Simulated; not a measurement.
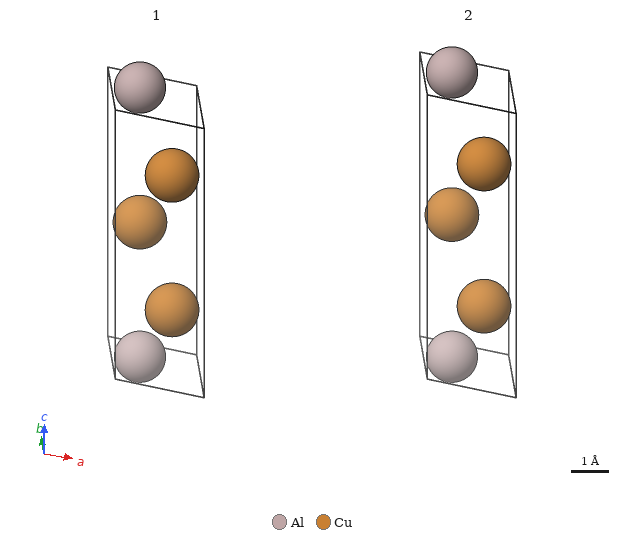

Two geometries of solid AlCu3 (a generated structure, set up in P-6m2) (coarse preliminary run), drawn at one scale. One is the start of a relaxation, the other its converged end. Style: spheres-only. Shown: the cell of the calculation, from a free direction.

Level of theory: DFT PBE, scalar-relativistic, plane waves, PAW. Set-up: plane-wave cutoff 420 eV; k-point mesh 6 × 6 × 2; occupations gaussian; smearing width 0.1 eV; no spin polarisation; cell and atoms relaxed; force threshold 0.04 eV/Å; at most 70 steps.

Q: Which one is relaxed?

A: Structure 1 is the relaxed one. No atom moves by more than 0.005 Å relative to the cell. The drawn cell changes as follows: a = b 2.687 → 2.688 Å (0.0 %), c 8.627 → 8.168 Å (−5.3 %); the volume changes by −5.2 %. Among the contacts that change: Cu–Cu 2.657 → 2.565 Å, Al–Cu 2.657 → 2.565 Å. The space group stays P-6m2 (No. 187). The energy falls by 28.2 meV per atom in 3 accepted moves (4 points after the start). Largest force component: 0.0056 eV/Å at the start, 0.0014 eV/Å at the end. Pressure: −6.00 GPa at the start and 0.04 GPa at the end. The SCF was repeated once at an unchanged geometry on a basis and grid sized afresh for the cell, which shifted the energy by 0.4 meV per atom at most. Cost: 6.7 s on 1 thread of Intel(R) Xeon(R) 6975P-C (Granite Rapids), with other jobs on the host, peak memory 0.35 GiB.

Limits of the set-up: the k-point mesh may be coarse for a cell with partly filled bands.
